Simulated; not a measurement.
The coordinates of a crystal:

```
Gd Rh
1.0
     3.40498    0.00000    0.00000
     0.00000    3.40498    0.00000
     0.00000    0.00000    3.40498
Gd Rh
1 1
Direct
  0.00000 0.00000 0.00000
  0.50000 0.50000 0.50000
```

**Work out the structure from the coordinates.**

Chemical formula GdRh. The structure has Pm-3m (No. 221) symmetry and a primitive cubic lattice. Type of structure: caesium chloride (CsCl, B2) type. With Z = 1, the cell contains 1 Gd, 1 Rh. Each Gd has eight Rh in a cubic arrangement at 2.95 Å. The neighbours of Rh are eight Gd in a cubic arrangement at 2.95 Å. The bonds build a three-dimensional framework.

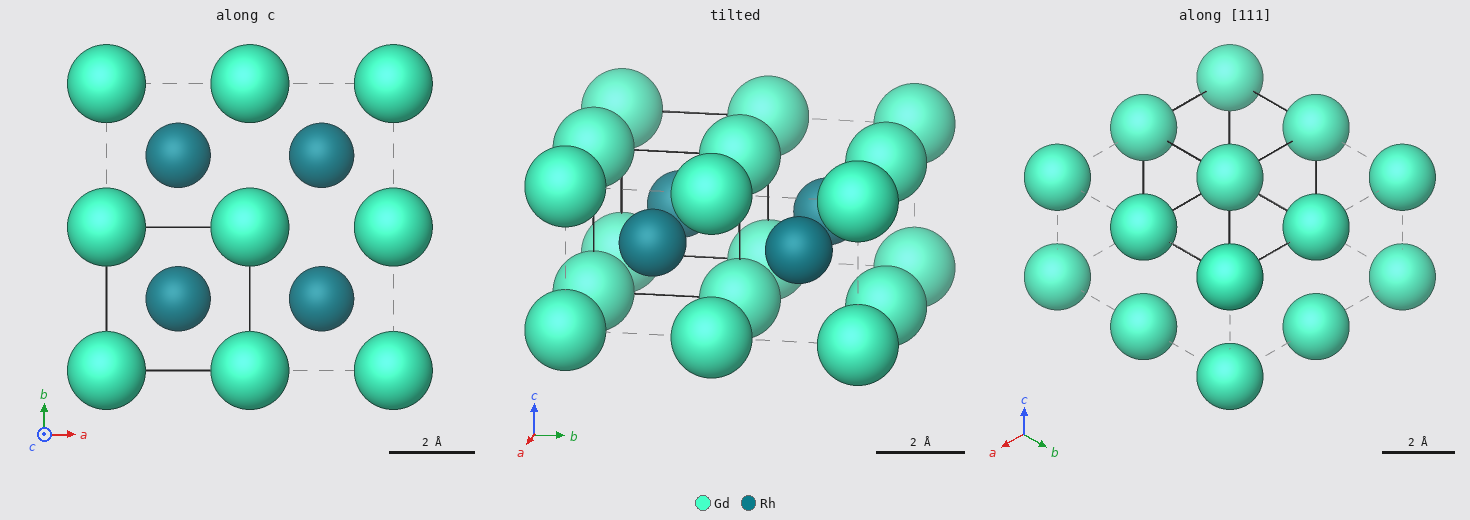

A spheres-only picture of a crystal structure, seen along the c axis, slightly off an axis and along [111]. The picture spans 2×2×1 cells, one conventional unit cell being drawn with solid lines.

Its origin is a structure type known for this compound. Earlier steps of the study may have refined or changed the cell and positions. It was run through an electronic-structure code as a DFT input.

Run time: the PBEsol elastic-constant run behind this (2 atoms in its input) took 85 s (wall time) on 4 threads (processor not recorded). Launch command: `dft run input.yaml --threads 4 --pin off --max-ram 4096MiB --backend cpu --events-out ev --progress --plain --runs-dir out`. The program was a development build.
